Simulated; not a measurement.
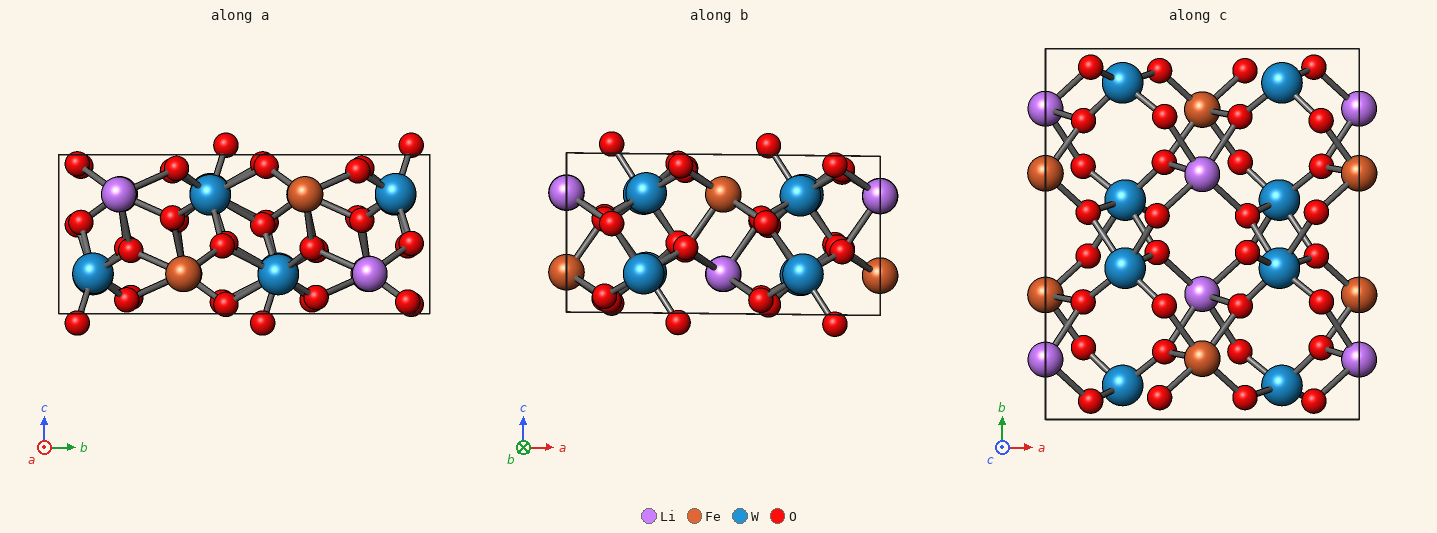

A ball-and-stick rendering, viewed along the a axis, along the b axis and along the c axis. Atoms at the boundary of the conventional unit cell (the box) are drawn once for each face, edge or corner they touch.

The box has a = 9.660 Å, b = 11.418 Å, c = 4.902 Å, α = 90.00°, β = 90.62°, γ = 90.00°.

The bonds drawn are Fe–O up to 2.57 Å, Li–O up to 2.52 Å, O–W up to 2.35 Å (cut-off distances).

The composition is LiFeW2O8.

Question: What are the crystal system and the lattice centring?

Answer: Base-centred monoclinic.

Question: Which atoms are bonded to W?

Answer: Each W has six O at about 1.8 to 2.2 Å. Not all metal-metal contacts are counted.

Question: Is the bonded network molecular, chain-like, layered or three-dimensional?

Answer: The bonds build a three-dimensional framework.

Starting structure: a measured structure from the Crystallography Open Database. The cell was then strained or its atoms displaced on purpose. The program was used for an electronic-structure calculation on it.

At this level of theory the cell isn't at rest (stretched, at -5 GPa and force components up to 0.7 eV/Å), so its distances can differ from those at equilibrium, the more so the softer the solid.

The run behind this (24 atoms in its input) took 28 s of wall time on 4 threads of Intel Xeon 6975P-C (Granite Rapids). The command was `dft run input.yaml --threads 4 --pin off --max-ram 8192MiB --backend cpu --events-out ev --progress --plain --runs-dir out`. The host was shared with other jobs. The program was a development build.
